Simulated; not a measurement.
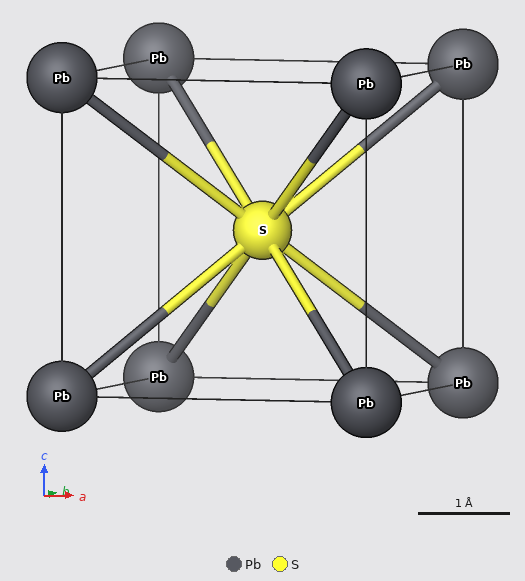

Normal modes of crystalline PbS (a generated structure) at a fixed volume, at the zone centre. Style: ball-and-stick. Shown: the cell of the calculation, from a free direction.

All numbers below come from an electronic-structure code, DFT PBEsol, scalar-relativistic, plane waves, PAW.

The input:
```yaml
crystal:
  lattice:
    - [3.5191, 0.0, 0.0]
    - [0.0, 3.5191, 0.0]
    - [0.0, 0.0, 3.5191]
  atoms:
    - { symbol: Pb, position: [0.0, 0.0, 0.0] }
    - { symbol: S, position: [0.5, 0.5, 0.5] }
basis:
  ecutwfc: 420
kpoints:
  mp_grid: { grid: [12, 12, 12] }
hamiltonian:
  xc: pbesol
scf:
  occupations: { method: fermi_dirac, width: 0.15 }
output:
  eigenvalues: true
phonons:
  method: dfpt
  eigenvectors: true
```

Launched with:
```bash
dft run input.yaml --threads 1 --pin off --max-ram 1228MiB --backend cpu --events-out ev --progress --plain --runs-dir out
```

The frequencies depend somewhat on the k-mesh and the smearing.

Q: List the optical modes.

A: The calculation's cell holds 2 atoms, so there are 3 optical modes, in 1 level. The optical modes span T₁u. One level is unstable (imaginary frequency).

| level | symmetry | frequency (cm⁻¹) | activity |
| --- | --- | --- | --- |
| 1 | T₁u | 39i | infrared-active |

In this calculation the crystal has no gap, so free carriers would screen its infrared response.

The displacement patterns (one member of each degenerate set):

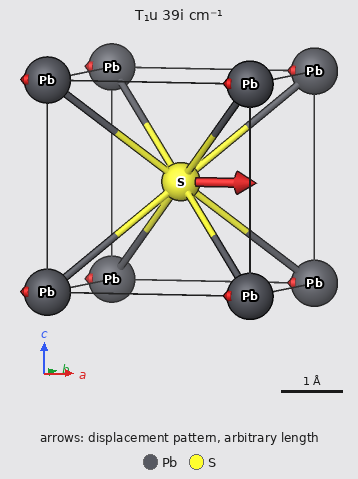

Run time: the PBEsol phonon run behind this took 27 s (wall time) on one thread of Arm Neoverse V2, with a peak memory of 0.62 GiB. The host was shared with other jobs. The program was a development build.
